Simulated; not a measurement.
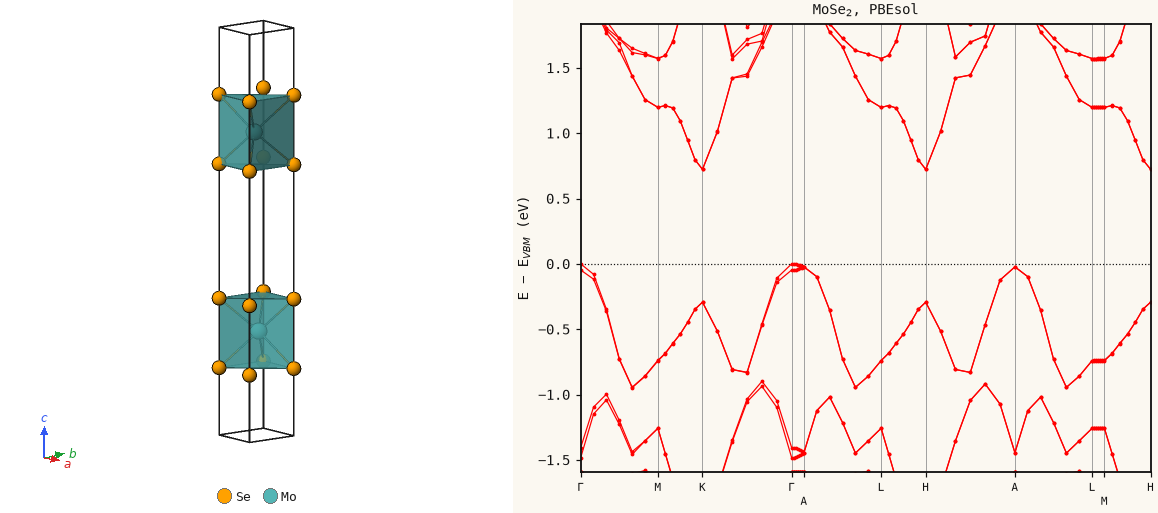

Band structure, beside the structure. Energies are counted from the top of the valence band. The path runs straight from each named point to the next. The path has few k points, so lines between them are rough.

System: MoSe₂, space group P6_3/mmc, 6 atoms in the cell, a structure borrowed from another compound.

```xyz
6
Lattice="1.7555 3.0406 0.0000 -1.7555 3.0406 0.0000 0.0000 0.0000 19.1334" Properties=species:S:1:pos:R:3 pbc="T T T"
Se    0.0000    0.0000    3.1532
Se    0.0000    0.0000    6.4135
Se    0.0000    0.0000   12.7199
Se    0.0000    0.0000   15.9802
Mo    0.0002    4.0540    4.7834
Mo   -0.0002    2.0272   14.3501
```

Computed with an electronic-structure code: DFT with PBEsol, PAW plane waves, no spin polarisation, 11×11×2 k mesh, 420 eV cutoff.

> Read off the fundamental gap and say whether it is direct.

A semiconductor. The gap along this path is 0.72 eV and indirect, from the valence-band top at Γ to the conduction-band bottom at K; the smallest direct gap is 1.02 eV, at K.

> How many bands meet at the valence-band top?

The top valence level at Γ is a single band, not degenerate (spin aside). The next level lies only 0.05 eV lower.

The structure was built from a prototype or by substitution, so it need not be a known phase. The atoms aren't at rest in this cell (largest force 0.7 eV/Å), so the relaxed material can differ. The cell is at −8 GPa in this functional.

Run time: the run behind this (6 atoms in its input) took 48 s on one thread (processor not recorded). The program was a development build.
